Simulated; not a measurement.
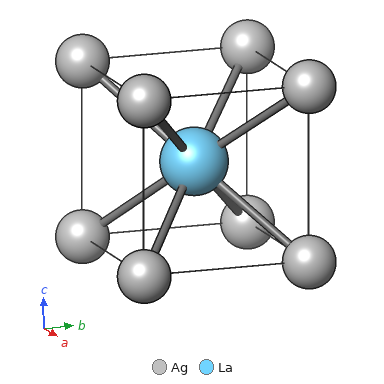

The figure gives a ball-and-stick picture of the atoms, viewed slightly off an axis. The simulation cell is drawn as a box.

```yaml
crystal:
  lattice:
    - [3.79984, -0.04061, -0.00044]
    - [-0.04061, 3.86132, -0.01929]
    - [-0.00044, -0.01929, 3.92931]
  atoms:
    - { symbol: Ag, position: [0.99489, 0.00613, 0.99288] }
    - { symbol: La, position: [0.49799, 0.49411, 0.49595] }
```

Computed with DFT, PAW plane waves, LDA. Settings: wavefunction cutoff 420 eV, a 5×5×5 sampling of the Brillouin zone, Fermi-Dirac smearing of 0.1 eV, no spin polarisation.

Q: What charge does Bader's analysis assign to each element?

A: La +1.19 e; Ag -1.19 e.

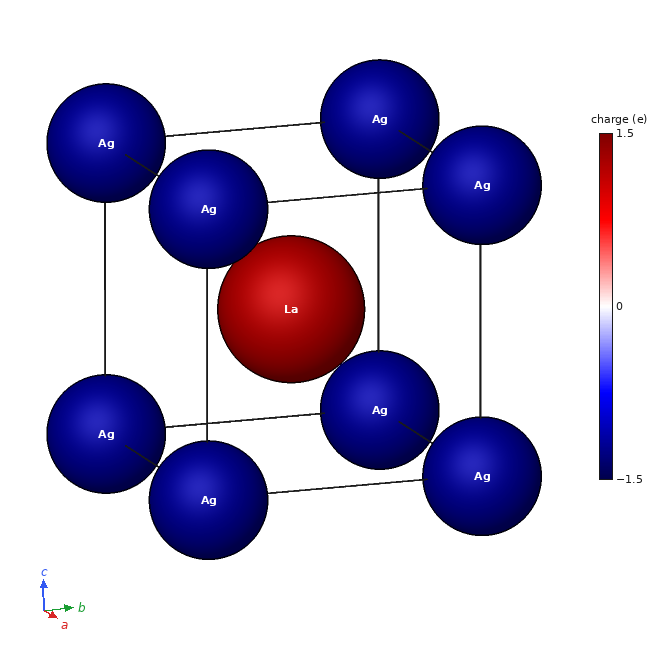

The atoms coloured by those charges.

Note that this is a generated cell, made by putting these elements into a known structure type (the compound may or may not exist in this form), with the atoms shaken, and that it hasn't been relaxed. It was the input of a calculation with the program.

At this level of theory the cell isn't at rest (stretched, at -6 GPa), so its distances can differ from those at equilibrium, the more so the softer the solid.

Cost: the run behind this (2 atoms in its input) took 11 s (wall time) on one thread of AMD EPYC 9R45 (Zen 5). Launch command: `dft run input.yaml --threads 1 --pin off --max-ram 2560MiB --backend cpu --events-out ev --progress --plain --runs-dir out`. The host was shared, so the time is rough. The program was a development build.
